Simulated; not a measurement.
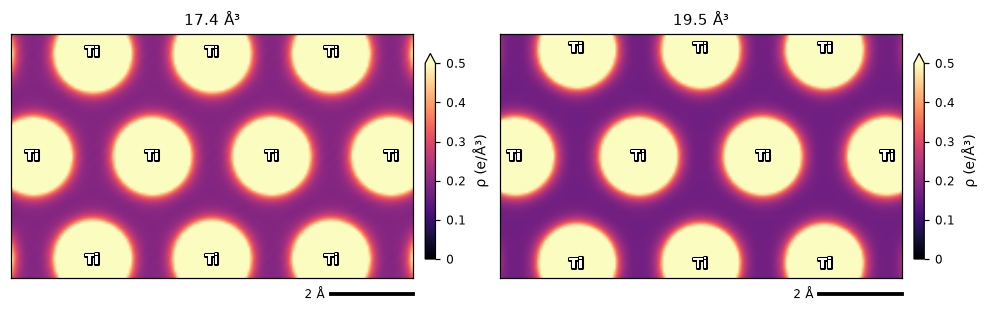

Ti. The valence electron density of cells scaled evenly to different volumes (given per atom above each panel), on the (100) plane of each (indices in the axes of the cell below), at one length scale and on one colour scale.

A generated structure, not necessarily the stable one; the program warned that a starting moment wasn't kept; spin-polarised, but the moments vanished.

Method: DFT, PBE, plane waves (420 eV) with PAW, scalar-relativistic.

In a PAW calculation such maps are meaningful between the atoms, not at the nuclei.

The largest cell:

```xyz
1
Lattice="0.0000 2.1350 2.1350 2.1350 0.0000 2.1350 2.1350 2.1350 0.0000" Properties=species:S:1:pos:R:3 pbc="T T T"
Ti    0.0000    0.0000    0.0000
```

| volume (Å³/atom) | Ti–Ti contact in the plane (Å) | ρ at its midpoint (e/Å³) | pressure (GPa) | 
| --- | --- | --- | --- |
| 17.38 | 2.907 | 0.188 | 0.1 | 
| 18.77 | 2.983 | ? | ? | 
| 19.46 | 3.019 | 0.168 | −9.9 | 

Q: Estimate the missing row, and compare with the calculation.

A: Over the known rows ln ρ falls by 1.00 per Å of Ti–Ti distance (the line through the two), which gives 0.174 e/Å³ at 2.983 Å; the calculation gives 0.173 e/Å³. For the pressure, a straight line in volume between the neighbouring rows gives −6.6 GPa; the calculation gives −7.2, lower because pressure rises ever faster on compression.

Timing: 3 timed runs behind this (PBE equation of state) took 2.3 to 2.4 s of wall time each, on 2 threads of Arm Neoverse V2. Launch command: `dft run input.yaml --threads 2 --pin off --max-ram 6144MiB --backend cpu --events-out ev --progress --plain --runs-dir out`. The hosts were shared, and the program was a development build.
